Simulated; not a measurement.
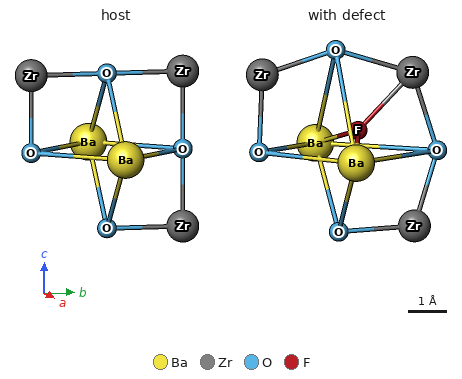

Left: perfect BaZrO₃. Right: the same region with one point defect, after relaxing the atoms in a supercell of 40 sites. Style: ball-and-stick. Shown: the atoms within 3.3 Å of one point, slightly off an axis.

Computed with an electronic-structure code, DFT, PBEsol, PAW, plane waves. Settings: plane-wave cutoff 420 eV; k-point mesh 1 × 1 × 1; mesh shifted by (0.25, 0.25, 0.25); collinear spin. Fermi-Dirac smearing of 0.01 eV. The axes drawn are those of the host's conventional cell.

> What kind of defect was made?

An extra fluorine atom is put between the host's atoms (an interstitial).

The charge state of the cell is 0.

> What does the relaxation do around it?

The F atom starts with 2 Ba at 2.08 to 2.10 Å, 4 O at 2.09 Å around its place and ends with 1 Zr at 2.14 Å, 2 O at 2.26 to 2.27 Å, 2 Ba at 2.45 to 2.46 Å. Of the host's atoms, an oxygen atom moves furthest from its site, by 0.65 Å. The F atom itself moves 0.76 Å from where it was put. The cell's net moment is 1.00 μB.

Limits of the set-up: the periodic images lie only 8.4 Å apart, so the values are limited by the cell's size.

Run time: the PBEsol relaxation behind this (41 atoms in its input) took 13 s of wall time on one NVIDIA GB200 GPU, with 8 threads of Arm Neoverse V2. The machine was shared, so the time is rough. The program was a development build.
